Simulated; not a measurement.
```
CELL_PARAMETERS angstrom
5.02975 0.00000 0.00000
-2.51488 4.35589 0.00000
0.00000 0.00000 5.89286
ATOMIC_POSITIONS crystal
Ca 0.33333 0.66667 0.75000
Ca 0.66667 0.33333 0.25000
Se 0.33333 0.66667 0.24977
Se 0.66667 0.33333 0.74977
```

Space group P6₃/mmc (the run itself found P63mc).

Level of theory: DFT, PBE, PAW with the program's default frozen-core files, scalar-relativistic.

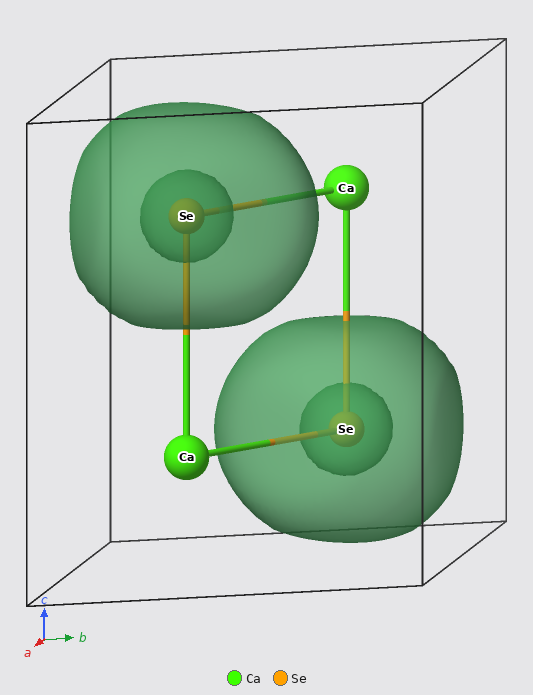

CaSe. Isosurface of the electron localisation function at 0.65 (green), seen slightly off an axis. Core shells and regions of very low density are left out. Sticks mark near contacts.

Core electrons are frozen (PAW), and the valence fields are smoothed inside the atomic spheres.

Identify the bonds, lone pairs and shells in this picture.

Answer. At this value the surface marks out two regions wrapped around Se (the valence shell of each), counted in one cell of 4 atoms. Regions shared between cells count once.

Values along some short contacts:
Ca–Se (2.90 Å): the ELF is about 0.40 at the midpoint: a largely ionic contact. Ca–Se (2.95 Å): the ELF is about 0.40 at the midpoint: an ionic contact with no shared pair.

Run time: the run behind this (4 atoms in its input) took 33 s of wall time on one thread (processor not recorded). The command was `dft run input.yaml --threads 1 --pin off --max-ram 3072MiB --backend cpu --events-out ev --progress --plain --runs-dir out`. The program was a development build.
